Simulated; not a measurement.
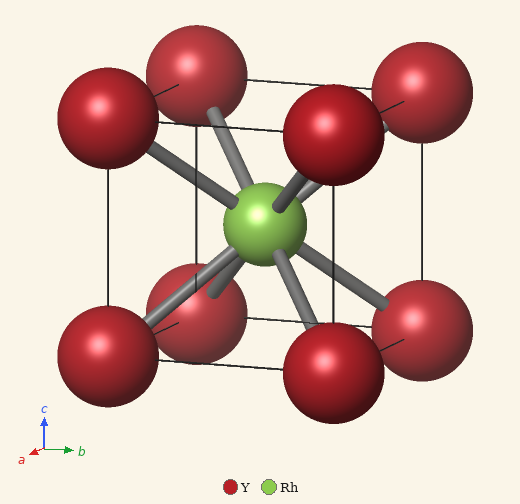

The image is a ball-and-stick drawing of a crystal, viewed slightly off an axis. The parallelepiped is the simulation cell.

Electronic-structure method: DFT, PAW plane waves, PBE. Parameters: plane-wave cutoff 420 eV, k-points on a 10×10×10 grid, Fermi-Dirac smearing of 0.1 eV, no spin polarisation.

> List the Bader charges.

Y +1.50 e; Rh -1.50 e.

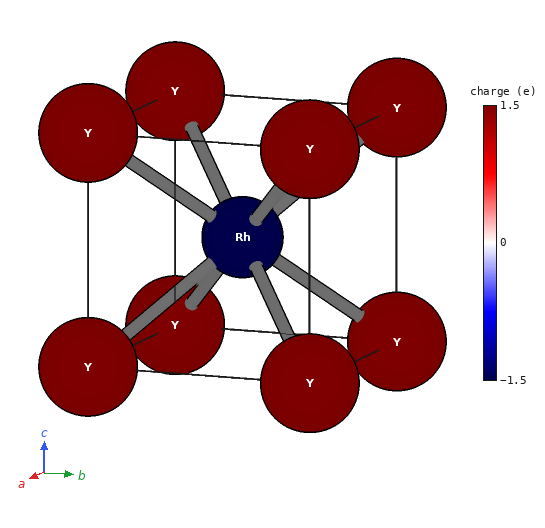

The atoms coloured by those charges.

Its origin is a generated cell, made by putting these elements into a known structure type (the compound may or may not exist in this form). The atoms were relaxed in a fixed cell with DFT, PAW plane waves, PBE.

Run time: the run behind this (2 atoms in its input) took 8 s (wall time) on 2 threads (processor not recorded). The program was a development build.
